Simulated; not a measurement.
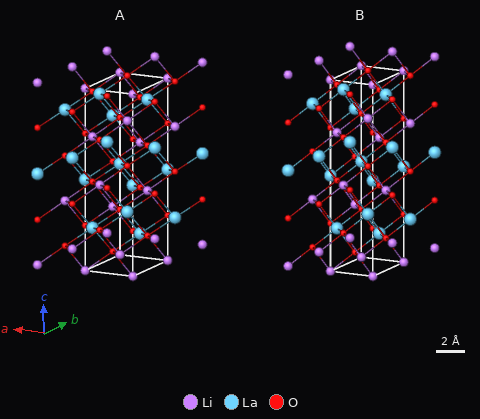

Two geometries of solid LiLaO2 (a generated structure, set up in R-3m), drawn at one scale. One is the start of a relaxation, the other its converged end. The picture is a ball-and-stick view of the conventional cell (3 times the calculation's cell), repeated 2 × 2 × 1 with one cell outlined, seen from a free direction. Lengths and directions refer to the drawn axes.

Level of theory: DFT, PBEsol, plane waves, PAW. Settings: plane-wave cutoff 420 eV; k-point mesh 8 × 8 × 8; occupations fermi dirac; smearing width 0.03 eV; no spin polarisation; cell and atoms relaxed; force threshold 0.01 eV/Å; at most 120 steps.

### Which of the two is the end point?

Structure A is the relaxed one. The largest moves relative to the cell, 0.038 Å, are those of O atoms. Li and La stay in place. Cell: a = b 3.206 → 3.609 Å (+12.6 %), c 15.709 → 14.950 Å (−4.8 %). Volume +20.6 %. Among the contacts that change: La–La 3.206 → 3.609 Å, Li–O 2.267 → 2.448 Å, La–O 2.267 → 2.408 Å, La–Li 3.206 → 3.248 Å. Bond angles that change, for instance: La–O–La 90.0° → 97.1°, O–La–O 90.0° → 82.9°, O–La–O 90.0° → 97.1°. The space group stays R-3m (No. 166). Over 8 accepted moves (11 points after the start) the energy falls by 333 meV per atom. The largest force component goes from 2 to 0.00034 eV/Å. The pressure goes from 36.17 to −0.01 GPa. At 3 points the geometry stayed and the basis and grid were re-selected for the new cell (energy shift of 27.4 meV per atom at most each time). The run took 15 s on 2 threads of AMD EPYC 9B14 (Zen 4) (shared host), peak memory 0.48 GiB.
